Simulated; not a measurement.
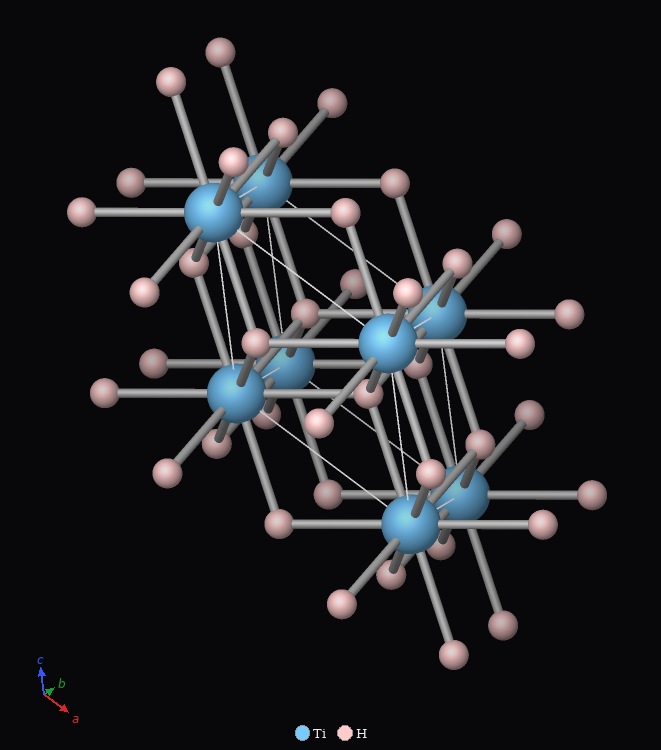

Crystal structure, ball-and-stick style, seen slightly off an axis. The simulation cell is outlined; an atom on or near a face, edge or corner is repeated at each equivalent position. Some atoms of the next cells are drawn as well.

```yaml
crystal:
  lattice:
    - [-1.60132, 1.60132, 2.10265]
    - [1.60132, -1.60132, 2.10265]
    - [1.60132, 1.60132, -2.10265]
  atoms:
    - { symbol: Ti, position: [0.00000, 0.00000, 0.00000] }
    - { symbol: H, position: [0.75000, 0.25000, 0.50000] }
    - { symbol: H, position: [0.25000, 0.75000, 0.50000] }
```

Computational set-up: unnamed code, DFT PBE, scalar-relativistic, plane waves, PAW, an energy cutoff of 420 eV, Brillouin-zone sampling on a 20×20×20 mesh, Gaussian smearing of 0.1 eV, no spin polarisation.

Q: What are the atomic charges by Bader's partition?

A: Ti +1.39 e; H -0.70 e.

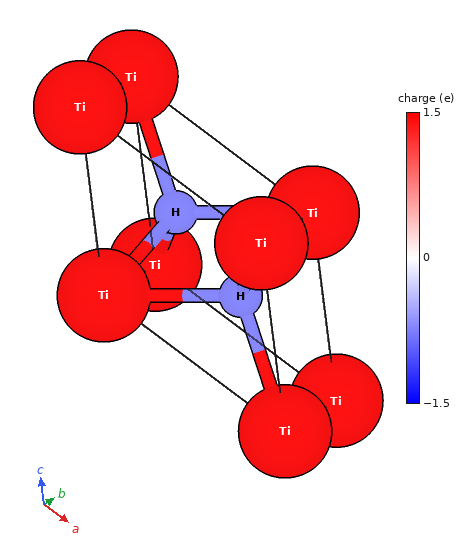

The atoms coloured by those charges.

It goes back to a structure as deposited in the Crystallography Open Database. Earlier steps of the study may have refined or changed the cell and positions. The program was used for an electronic-structure calculation on it.

Timing: the PBE single point behind this (3 atoms in its input) took 42 s of wall time on one thread of Intel Xeon Platinum 8259CL (Skylake/Cascade Lake), with a peak memory of 0.54 GiB. The command was `dft run input.yaml --threads 1 --pin off --max-ram 2560MiB --backend cpu --events-out ev --progress --plain --runs-dir out`. The host was shared with other jobs. The program was a development build.
